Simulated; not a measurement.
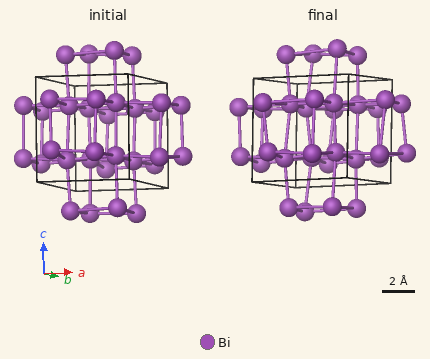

The structure of crystalline Bi (a generated structure, set up in P1) (coarse preliminary run) before (left) and after (right) a relaxation, at one scale.

A ball-and-stick model of the cell of the calculation, reduced to other axes, seen from a free direction. Lengths and directions refer to the drawn axes.

Method: DFT PBE, scalar-relativistic, plane waves, PAW. (plane-wave cutoff 420 eV; k-point mesh 4 × 4 × 4; occupations gaussian; smearing width 0.2 eV; no spin polarisation; cell and atoms relaxed; force threshold 0.025 eV/Å; at most 60 steps)

What changed between the two?

The run was cut off at its time limit before it had confirmed the relaxation, so the last structure need not be the relaxed one. The atom that moves furthest relative to the cell is a Bi atom (0.33 Å along [−1 −2 −1]). The volume changes by +3.7 %, with a 6.453 → 6.539 Å (+1.3 %), b 6.512 → 6.750 Å (+3.7 %), c 6.701 → 6.619 Å (−1.2 %), α 91.4° → 87.3°, β 90.9° → 89.1°, γ 92.1° → 88.3°. Among the contacts that change: Bi–Bi 3.203 → 3.735 Å, Bi–Bi 3.095 → 3.433 Å, Bi–Bi 3.413 → 3.738 Å, Bi–Bi 3.409 → 3.698 Å. Bond angles that change, for instance: Bi–Bi–Bi 177.6° → 164.9°, Bi–Bi–Bi 82.4° → 93.7°, Bi–Bi–Bi 83.3° → 93.3°. The space group stays P1 (No. 1). The energy falls by 0.423 eV per cell of the calculation in 3 geometry steps. The largest force component goes from 0.44 to 0.17 eV/Å. Pressure: 0.68 GPa at the start and 0.25 GPa at the end.

Run time: the PBE cell relaxation behind this (8 atoms in its input) was stopped at its time limit after 8.6 min of wall time on one thread of Intel Xeon at 2.5 GHz (Skylake/Cascade Lake), with a peak memory of 0.78 GiB. Command: `dft run input.yaml --threads 1 --pin off --max-ram 2560MiB --backend cpu --events-out ev --progress --plain --runs-dir out`. The host was shared with other jobs. The program was a development build.
